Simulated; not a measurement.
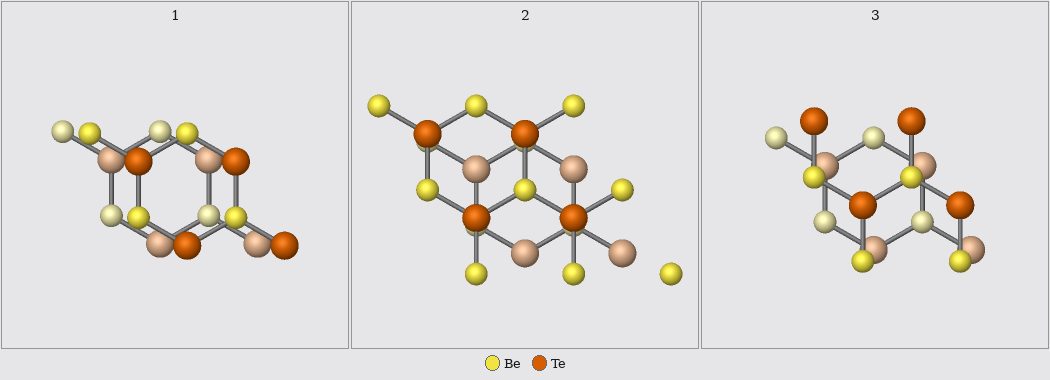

A bilayer of two BeTe sheets of the honeycomb type (4 atoms in the cell). The upper layer of a bilayer is slid over the lower one; relaxed at each slide: nothing; the origin of the map has Be3 above Be1; the distance between the facing planes is held at 3.46 Å. Places are given modulo a cell vector. The map is drawn in real space over the plane of the slide. The scan uses a 9 × 9 grid; 12 points were computed and 69 follow by symmetry. Energies: meV/Å², counted from the lowest grid point. At a held distance the lowest stacking need not be the one that binds best once the distance relaxes. These are results of DFT PBE+D3(BJ), scalar-relativistic, plane waves, PAW, not measurements. Settings: cutoff 420 eV, k-mesh 9×9×1, gaussian smearing 0.05 eV, no spin polarisation.

The numbered pictures are structures from this grid. They are seen from 5° off the normal. The lower layer is drawn fainter.

Question: Rank them by energy, lowest first.

Answer: 2, at (6/9, 3/9) of the cell vectors: 0.0 meV/Å²; 3, at (1/9, 4/9) of the cell vectors: 5.3 meV/Å²; 1, at (2/9, 8/9) of the cell vectors: 12.9 meV/Å².

The map, with the structures marked:

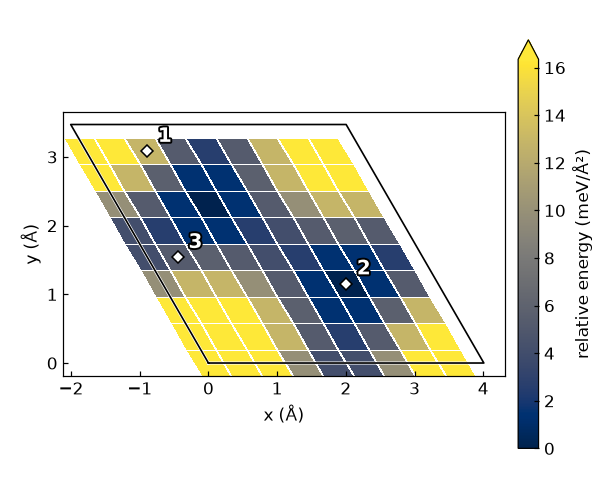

Drawn: one coloured cell a grid point, the outline of one cell of the plane, one colour for all values above the top of the scale.

Timing: the run behind this (4 atoms in its input) took 1.8 min of wall time on one thread of Intel Xeon 6975P-C (Granite Rapids). The command was `dft run input.yaml --threads 1 --pin off --max-ram 3072MiB --backend cpu --events-out ev --progress --plain --runs-dir out`. The host was shared with other jobs. The program was a development build.
